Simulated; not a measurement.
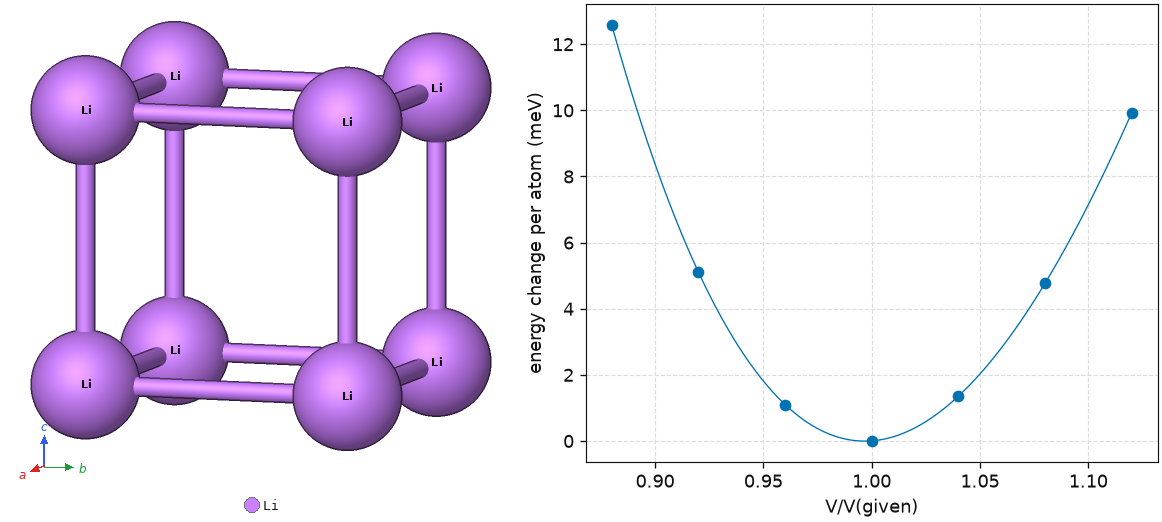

Plotted: energy change per atom against V/V(given) for Li, space group Pm-3m (No. 221). The conventional cell is drawn beside the plot.

Structure:
```xyz
1
Lattice="2.7762 0.0000 0.0000 0.0000 2.7762 0.0000 0.0000 0.0000 2.7762" Properties=species:S:1:pos:R:3 pbc="T T T"
Li    0.0000    0.0000    0.0000
```

Calculation: plane-wave DFT, scalar-relativistic PAW made under PBE with cores redone for the functional, no dispersion; the given relaxed cell is scaled uniformly, energy at zero smearing counts from the unscaled cell, pressure at the given Fermi-Dirac smearing is positive in compression. Level: revPBE, no spin polarisation.

- wave cutoff: 420 eV
- smearing width: 0.1 eV
- k mesh: 13×13×13

V(given) is 21.40 Å³/atom.

From this curve and the settings, what does the calculation give for the pressure at the same points?

The pressure falls from 1.80 GPa at V/V(given) 0.88 to −1.07 GPa at 1.12, and changes sign near 1.00.

```csv
V/V(given),pressure (GPa)
0.88,1.80
0.92,1.09
0.96,0.49
1.00,0.00
1.04,-0.42
1.08,-0.78
1.12,-1.07
```

Time and hardware: 7 timed runs behind this (revPBE equation of state) took 0.41 to 0.68 s of wall time each (median 0.58 s), on 2 threads (processor not recorded). The program was a development build.
